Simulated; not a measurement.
**HfSiO₄: density, localisation and related maps**

Input file:

```
crystal:
  lattice:
    - [3.2856928626, 0.0, 0.0]
    - [0.0, 3.2856928626, 0.0]
    - [0.0, 0.0, 5.7004959659]
  atoms:
    - { symbol: Hf, position: [0.5, 0.5, 0.5] }
    - { symbol: Si, position: [0.0, 0.0, 0.0] }
    - { symbol: O, position: [0.5, 0.0, 0.6763713356] }
    - { symbol: O, position: [0.0, 0.5, 0.8779573389] }
    - { symbol: O, position: [0.0, 0.5, 0.3236286644] }
    - { symbol: O, position: [0.5, 0.0, 0.1220426611] }
kpoints:
  mp_grid: { grid: [4, 4, 4] }
  band_path:
    path:
      - [0.0, 0.0, 0.0]
      - [0.0, 0.5, 0.0]
      - [0.5, 0.5, 0.0]
      - [0.0, 0.0, 0.5]
      - [0.0, 0.5, 0.5]
      - [0.5, 0.5, 0.5]
    npoints: 1
hamiltonian:
  xc: pbe0
scf:
  occupations: { method: fixed }
  n_extra_bands: 5
output:
  forces: true
  stress: true
  eigenvalues: true
  write_density: true
  write_potential: true
  elf: true
  volumetric_format: npy
```

Launched as:

```sh
dft run input.yaml --threads 4 --pin off --max-ram 6451MiB --backend cpu --events-out ev --progress --plain --runs-dir out
```

Below, planes, directions and counts refer to the conventional cell (a = 3.29 Å, b = 3.29 Å, c = 5.70 Å, α = 90.00°, β = 90.00°, γ = 90.00°).

Space group P-4m2; a cell that goes back to a database of computed crystals (as listed there, or changed since), not necessarily the ambient phase; started from the tetragonal host prototype, which need not be the ambient phase.

Computed with an electronic-structure code, DFT, PBE0, plane waves, PAW.

The density is the valence pseudo-density of a PAW calculation; it isn't the true density close to the nuclei.

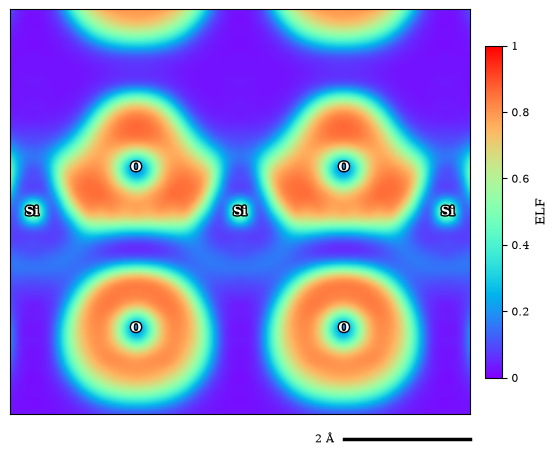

Figure 1. ELF on the (010) plane of the conventional cell.

Read the bonding off the picture.

The plane passes through Si and O nuclei.
Si–O (1.78 Å): the ELF peaks at about 0.85 between the atoms: a polar covalent bond.

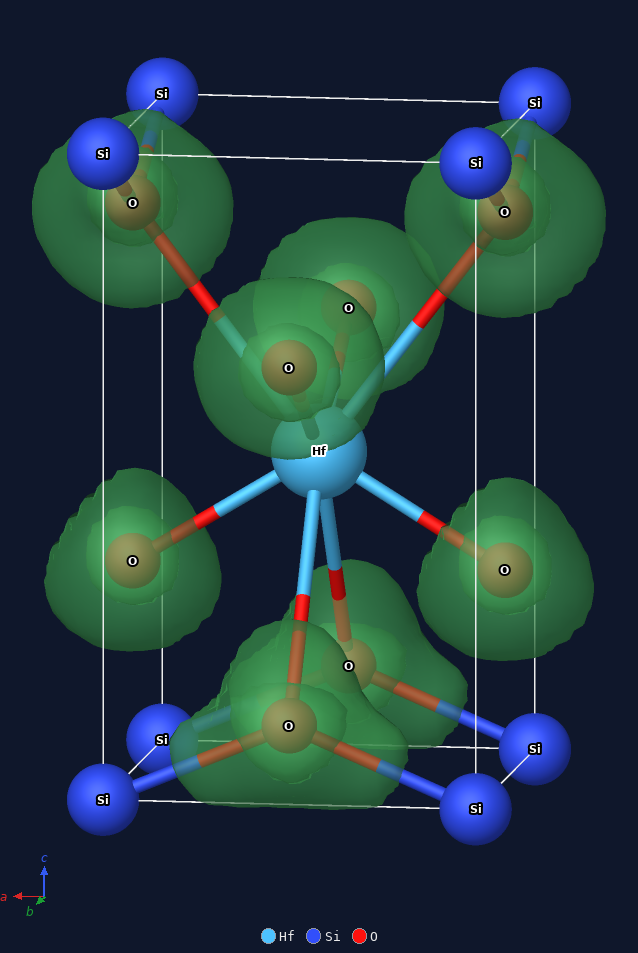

Figure 2. Isosurface of the electron localisation function at 0.75 (green), seen at an oblique angle. Core shells and regions of very low density are left out. Sticks mark near contacts.

Where are the electrons localised?

At this value the surface marks out two regions on O in which the atom's valence shell and bonds are merged and two regions wrapped around O (the valence shell of each), counted in one cell of 6 atoms. Regions shared between cells count once.


 Hf–O (1.93 Å): the ELF peaks at about 0.80 in the valence shell of O, 0.6 Å from its nucleus, and drops to about 0.20 between the two atoms: no shared electron pair shows on this line.

Metal or insulator at this level of theory?

It is gapped, with a Kohn–Sham gap of 5.0 eV on the k-point mesh, an upper bound to the gap of this method.

The PBE0 single point behind this (6 atoms in its input) took 41 s (wall time) on 4 threads of Arm Neoverse V1, with a peak memory of 1.2 GiB. The machine was shared, so the time is rough. The program was a development build.
